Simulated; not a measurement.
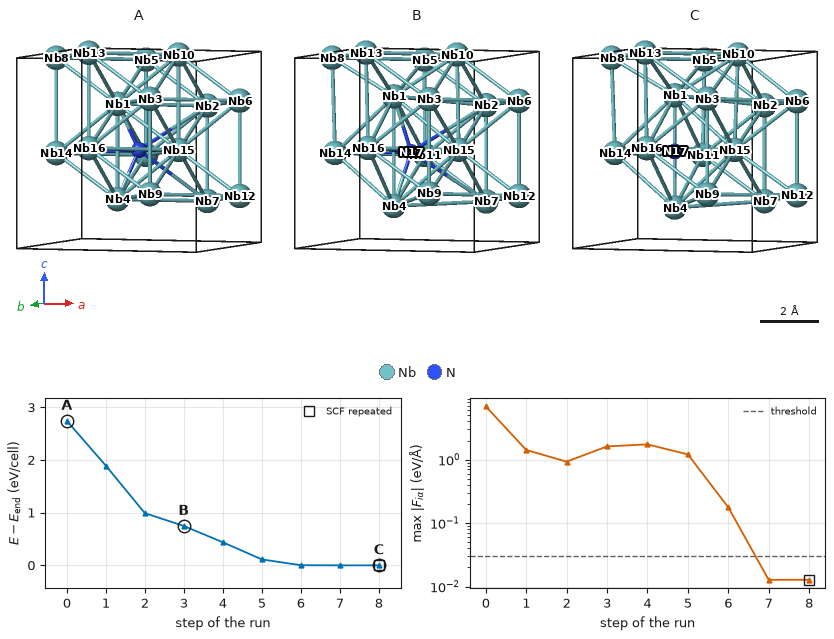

Frames of a relaxation of a defect cell of composition Nb₁₆N, marked on the history of the run. Style: ball-and-stick. Shown: the cell of the calculation (origin shifted), from a free direction.

It is an interstitial N in bcc Nb. The run was meant to prepare an end point of a later path (interstitial hop) calculation, from a guessed geometry; whether the relaxed structure still is that end point isn't judged here.

All numbers below come from an electronic-structure code, DFT PBE, scalar-relativistic, plane waves, PAW.

Input
```yaml
crystal:
  lattice:
    - [6.6, 0.0, 0.0]
    - [0.0, 6.6, 0.0]
    - [0.0, 0.0, 6.6]
  atoms:
    - { symbol: Nb, position: [0.0, 0.0, 0.0] }
    - { symbol: Nb, position: [0.5, 0.0, 0.0] }
    - { symbol: Nb, position: [0.0, 0.5, 0.0] }
    - { symbol: Nb, position: [0.0, 0.0, 0.5] }
    - { symbol: Nb, position: [0.25, 0.25, 0.25] }
    - { symbol: Nb, position: [0.5, 0.5, 0.0] }
    - { symbol: Nb, position: [0.5, 0.0, 0.5] }
    - { symbol: Nb, position: [0.75, 0.25, 0.25] }
    - { symbol: Nb, position: [0.0, 0.5, 0.5] }
    - { symbol: Nb, position: [0.25, 0.75, 0.25] }
    - { symbol: Nb, position: [0.25, 0.25, 0.75] }
    - { symbol: Nb, position: [0.5, 0.5, 0.5] }
    - { symbol: Nb, position: [0.75, 0.75, 0.25] }
    - { symbol: Nb, position: [0.75, 0.25, 0.75] }
    - { symbol: Nb, position: [0.25, 0.75, 0.75] }
    - { symbol: Nb, position: [0.75, 0.75, 0.75] }
    - { symbol: "N", position: [0.11744944, -0.00674594, 0.75940418] }
basis:
  ecutwfc: 420.0
kpoints:
  mp_grid: { grid: [3, 3, 3] }
hamiltonian:
  xc: pbe
scf:
  occupations: { method: gaussian, width: 0.15 }
  lower_state_search: "off"
relax:
  f_tol: 0.03
  max_steps: 60
  adjacent_minimum: "off"
```

Command:
```bash
dft run input.yaml --threads 4 --pin off --max-ram 10240MiB --backend cpu --events-out ev --progress --plain --runs-dir out
```

Q: Describe the path.

A: The atom that moves furthest is N17 (0.73 Å along −a). By element the largest moves are N 0.73 Å, Nb 0.30 Å. The cell doesn't change. Some distances before and after: Nb2–N17 2.983 → 3.693 Å, Nb14–N17 2.959 → 2.282 Å, Nb7–N17 3.051 → 3.692 Å, Nb16–N17 2.909 → 2.282 Å. Bond angles that change, for instance: Nb1–N17–Nb4 129.5° → 180.0°, Nb11–N17–Nb15 124.0° → 90.0°, Nb11–N17–Nb16 150.7° → 180.0°. After 7 accepted moves (8 points after the start) the energy has fallen by 2.744 eV per cell of the calculation. The largest force component goes from 6.9 to 0.013 eV/Å. 1 step only repeated the SCF at the same geometry. The run took 55 s on 4 threads of Intel(R) Xeon(R) Platinum 8488C (Sapphire Rapids) (shared host), peak memory 1.2 GiB. From step 0 to 3: Nb1 moves most (0.26 Å), energy −1.996 eV per cell of the calculation. From step 3 to 8: N17 moves most (0.52 Å), energy −0.748 eV per cell of the calculation.

Limits of the set-up: the cell has an odd number of electrons but was run without spin polarisation; the periodic images lie only 6.6 Å apart, so the values are limited by the cell's size.
